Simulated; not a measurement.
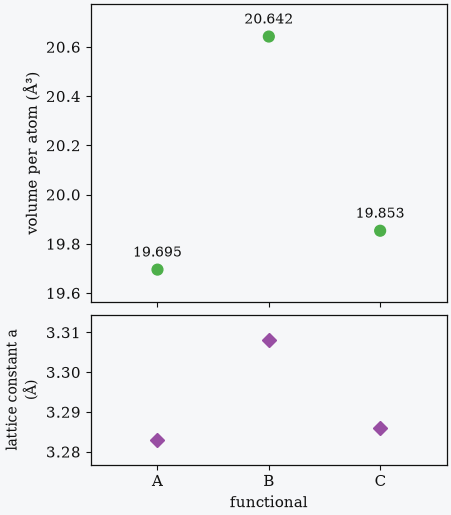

The plot gives the computed volume per atom by functional, with the lattice constant a below, for MoSe₂. The labels are replaced by letters. In alphabetical order the cases are: PBE-D3(BJ); PBE-D4; r2SCAN+rVV10.

Calculation: relaxed lattice of one prototype by several density functionals, zero stress, symmetry kept, spin-unpolarised plane waves.

prototype 3R (MoS2) bulk; atoms in cell 3; periodic directions 3.

> Which letter stands for which functional?

A: PBE-D3(BJ) (19.7 Å³); B: r2SCAN+rVV10 (20.6 Å³); C: PBE-D4 (19.9 Å³).

Cost: 3 timed runs behind this (inputs of 3 atoms) took 26 to 93 s of wall time each, on 2 threads of Intel Xeon Platinum 8375C (Ice Lake). The hosts were shared, so the times are rough. The program was a development build.
